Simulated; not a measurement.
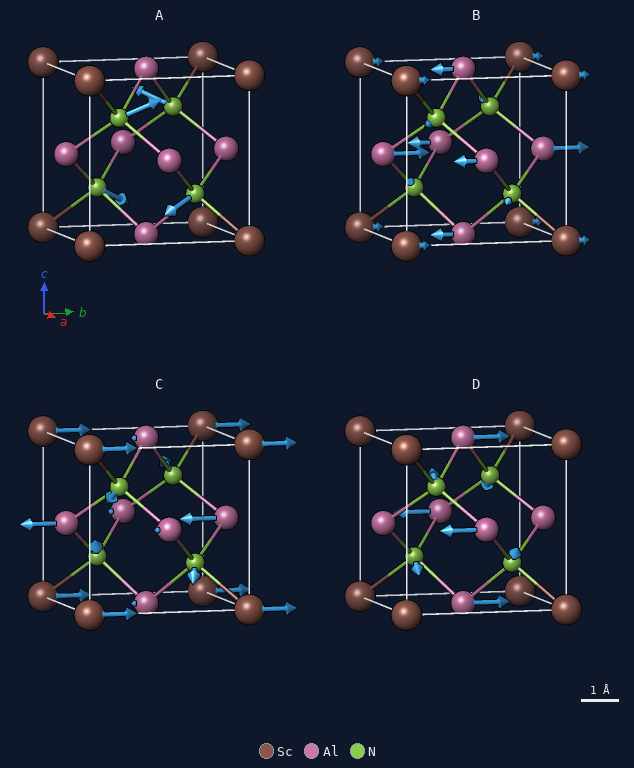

Four optical modes of a crystal of ScAl₃N₄ (a generated structure) at the zone centre, in no order (one member of each degenerate set). Displacements are drawn as blue arrows; their common scale and sign are arbitrary. Style: ball-and-stick. Shown: the cell of the calculation, slightly off an axis.

The calculation used DFT PBE, scalar-relativistic, plane waves, PAW. Set-up: plane-wave cutoff 420 eV; k-point mesh 6 × 6 × 6; occupations fixed; no spin polarisation.

Frequencies are those without the non-analytic (LO–TO) term.

Question: Order them from the lowest to the highest frequency (imaginary ones first).

Answer: C (268 cm⁻¹), D (329 cm⁻¹), B (500 cm⁻¹), A (644 cm⁻¹). C, T₂: It mainly bends the N–Sc, Al–N bonds; the kinetic energy is shared as Sc 49 %, Al 32 %, N 19 %. D, T₁: The Sc atoms stay at rest; atoms of one kind move against one another, with no net shift of any sublattice; it mainly bends the N–Sc, Al–N bonds; the kinetic energy is shared as Al 82 %, N 18 %. B, T₂: The kinetic energy is shared as Al 85 %, Sc 9 %, N 6 %. A, E: The Sc and Al atoms stay at rest; atoms of one kind move against one another, with no net shift of their sublattice; it stretches short Al–N bonds (1.93 Å).

The PBE phonon run behind this took 1.9 min on 2 threads of Arm Neoverse V1, with a peak memory of 1.5 GiB. Command: `dft run input.yaml --threads 2 --pin off --max-ram 7168MiB --backend cpu --events-out ev --progress --plain --runs-dir out`. The host was shared, so the time is rough. The program was a development build.
